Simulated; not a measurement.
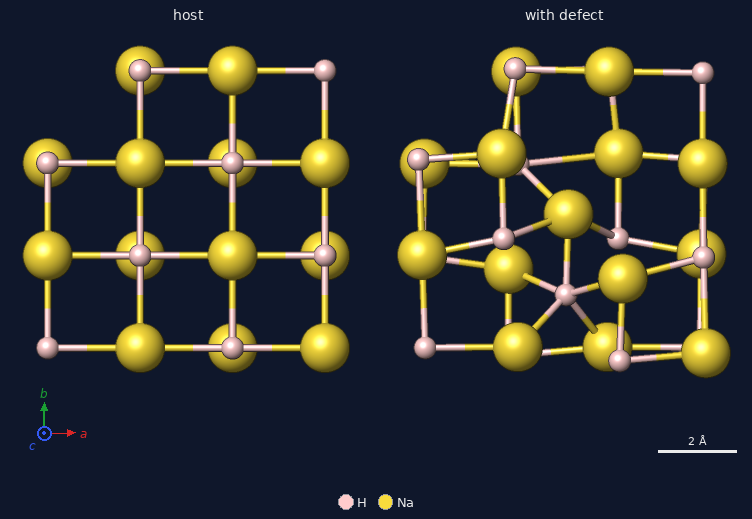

Left: perfect NaH. Right: the same region with a pair of point defects, after relaxing the atoms in a supercell of 64 sites. The picture is a ball-and-stick view of the atoms within 5.4 Å of one point, in a slice 5.0 Å thick across the line of sight, seen along the c axis.

All numbers below come from DFT, PBEsol, PAW, plane waves. (plane-wave cutoff 420 eV; k-point mesh 1 × 1 × 1; mesh shifted by (0.25, 0.25, 0.25); collinear spin) Fermi-Dirac smearing of 0.01 eV. The axes drawn are those of the host's conventional cell.

> What kind of defect was made?

A hydrogen atom is replaced by sodium and an extra hydrogen atom is put between the host's atoms (an interstitial), the two sites 4.0 Å apart.

The charge state of the cell is 0.

> What does the relaxation do around it?

In the host the H atom has 6 Na at 2.40 Å; the Na atom ends with 4 H at 2.09 to 2.25 Å. The H atom starts at a place that has, in the undisturbed host, about 4 Na at 2.07 to 2.08 Å, 4 H at 2.07 to 2.08 Å around it and ends with 5 Na at 2.09 to 2.21 Å. Of the host's atoms, a sodium atom moves furthest from its site, by 0.79 Å. The Na atom itself moves about 1.99 Å from where it was put, the exact value depending on how a shift of the host is counted. The H atom itself moves about 0.26 Å from where it was put, the exact value depending on how a shift of the host is counted. The cell's net moment is 1.00 μB.

Timing: the PBEsol relaxation behind this (65 atoms in its input) needed 2.7 min (wall time) on 7 threads of Arm Neoverse V2. The command was `dft run in.yaml --threads 7 --pin off --max-ram 13300MiB --runs-dir r --events-out ev --progress --plain`. The machine was shared with other jobs. The program was a development build.
